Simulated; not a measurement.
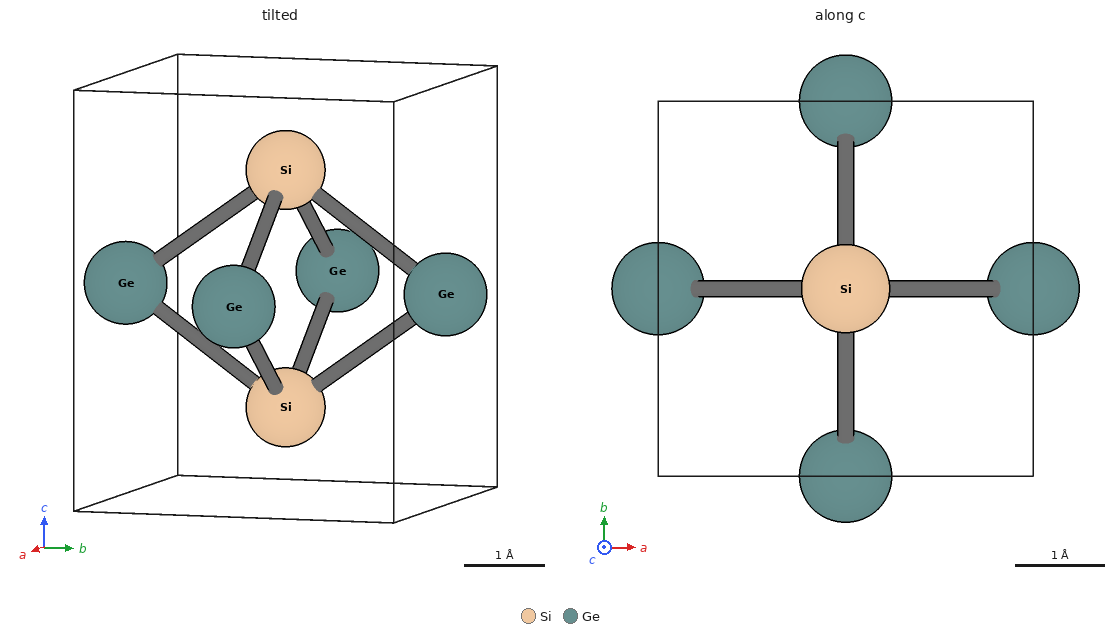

The crystal in a ball-and-stick representation, seen slightly off an axis and along the c axis. Lines trace the edges of the conventional unit cell. Cell: a = 4.25 Å, b = 4.25 Å, c = 5.36 Å, α = 90.00°, β = 90.00°, γ = 90.00°.

Starting structure: a random cell made by a generator, so it need not be a real form of the compound. Earlier steps of the study may have refined or changed the cell and positions. It was run through an electronic-structure code as a DFT input.

Notes on the structure:

Answer. The compound is SiGe. Space group: P4/mmm (No. 123). Lattice: primitive tetragonal. Atoms per cell: 4 (2 Si, 2 Ge). Each Si atom is coordinated by four Ge and one Si (about 2.6 Å to Ge, 2.3 Å to Si). Each Ge has four Si at about 2.6 Å. The bonds build a three-dimensional framework.

Computational set-up: DFT PBE, scalar-relativistic, plane waves, PAW, plane-wave cutoff 420 eV, a 10×10×10 k-point grid, Gaussian smearing of 0.1 eV, no spin polarisation.

What is the band gap, if any?

Answer. No gap: in this calculation bands cross the Fermi level.

How charged are the atoms, by the Bader scheme?

Answer. Si 0.00 e; Ge 0.00 e.

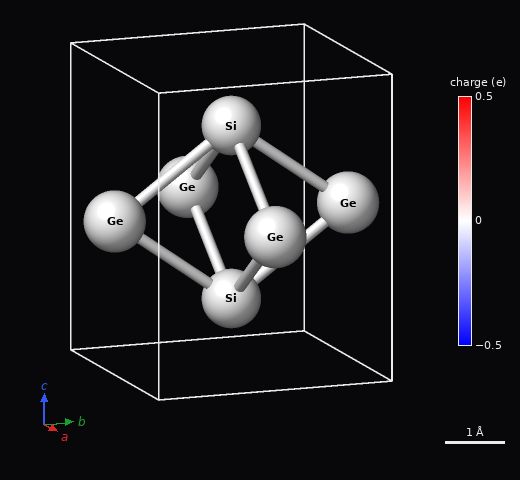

The atoms coloured by those charges. The run's cell of 4 atoms is drawn.

Is the structure in equilibrium?

Answer. Yes. All forces vanish to within 0.01 eV/Å. The pressure is 0.0 GPa, close to zero.

A run of the PBE single point behind this (4 atoms in its input) took 82 s of wall time on one thread of Arm Neoverse V1, with a peak memory of 0.59 GiB. Command: `dft run input.yaml --threads 1 --pin off --max-ram 2560MiB --backend cpu --events-out ev --progress --plain --runs-dir out`. The host was shared, so the time is rough. The program was a development build.
